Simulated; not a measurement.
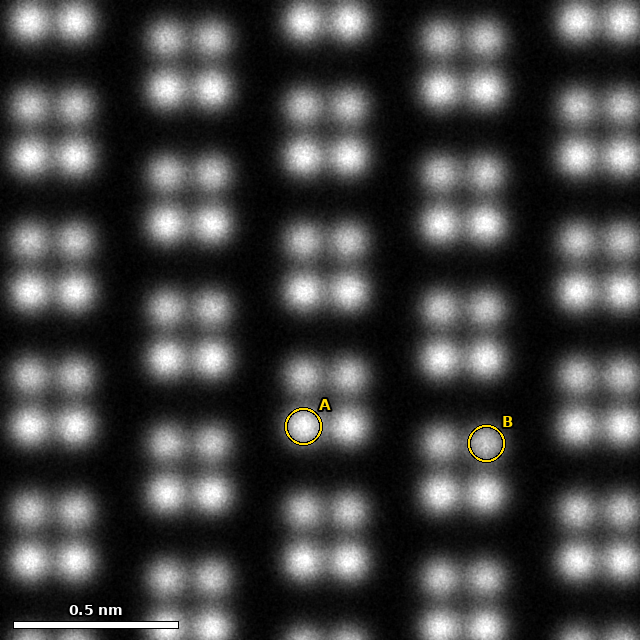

Dark-field STEM-like image of NdTe (P6_3mc, No. 186) along [101]. Simulated incoherent Z contrast: every atom adds Z^1.6 spread by a probe of 0.97 Å full width; channelling and multiple scattering are left out. The probe carries 25 % of its weight in a tail 2.5 times as wide. Shot noise was added. Atomic positions: the input geometry of a calculation; the starting structure was generated, so it need not be a known form of this composition.

Space group P6_3mc (No. 186). a = 4.835 Å, b = 4.835 Å, c = 7.919 Å, α = 90.00°, β = 90.00°, γ = 120.00°
```json
{"atom": "Nd", "site": "2b", "symmetry": "3m.", "x": "0.6667", "y": "0.3333", "z": "0.0000"}
{"atom": "Te", "site": "2b", "symmetry": "3m.", "x": "0.6667", "y": "0.3333", "z": "0.6252"}
```

Question: Which atoms make up the marked columns?

Answer: A: Nd (1 Nd per 9.28 Å along the beam; the brightest kind). B: Te (1 Te per 9.28 Å along the beam; about 80 % of the brightest peak). Brightness is counted from the darkest point of the image.

The PBEsol cell relaxation behind this (4 atoms in its input) was stopped at its time limit after 5.1 min of wall time on 4 threads (processor not recorded). The program was a development build.
